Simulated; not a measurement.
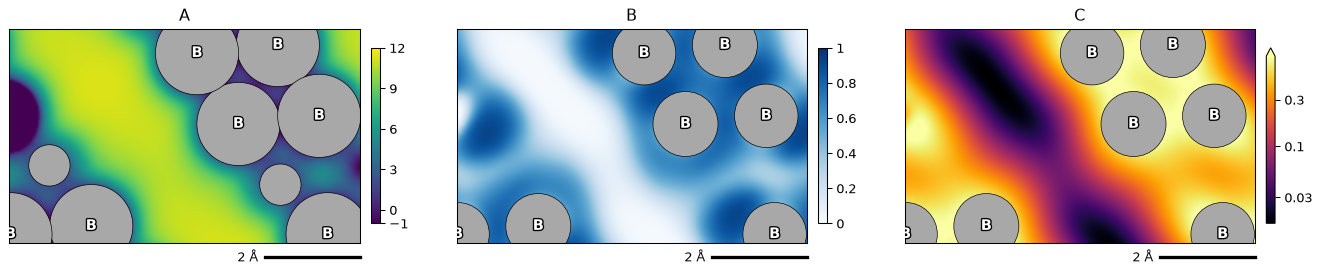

B: 3 fields on the (010) plane of the conventional cell, with unlabelled colour scales. Grey discs cover the atomic cores.

Space group C2/m; a structure generated by program, which may or may not match a known phase.

Computed with DFT PBE, scalar-relativistic, plane waves, PAW.

Question: Match the panels to the quantities (electron localisation function, electrostatic potential energy of an electron and valence pseudo-density).

Answer: Panel A: electrostatic potential energy of an electron (low next to the atoms, rising into the space between them). Panel B: electron localisation function. Panel C: valence pseudo-density. From the grid: B–B (1.87 Å): the density is about 0.69 e/Å³ at the midpoint; the ELF peaks at about 0.75 between the atoms.

Timing: the PBE cell relaxation behind this (12 atoms in its input) needed 11 min of wall time on one thread of Intel Xeon at 2.5 GHz (Skylake/Cascade Lake), with a peak memory of 0.72 GiB. The host was shared, so the time is rough. The program was a development build.
